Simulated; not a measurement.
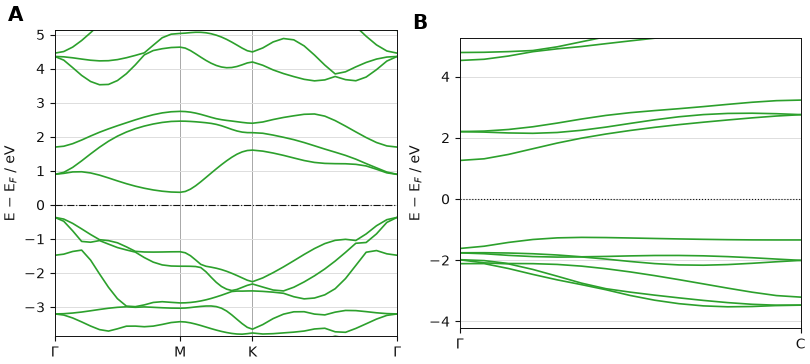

Two computed band structures (energies from the Fermi level, put mid-gap where there is a gap).

Question: Match each plot to its system.
1. ZrSeS (sheet), 3 atoms in the cell; PBE, the program
2. PbI2 (sheet), 3 atoms in the cell; PBE, the program

Answer: A is 1 (ZrSeS: gap 0.7 eV, path Γ–M–K–Γ); B is 2 (PbI2: gap 2.5 eV, path Γ–C).

Run times: of two timed runs behind this (PBE single point; inputs of 3 atoms), the shorter took 57 s of wall time and the longer 94 s, on one thread of Arm Neoverse V2. The hosts were shared, and the program was a development build.
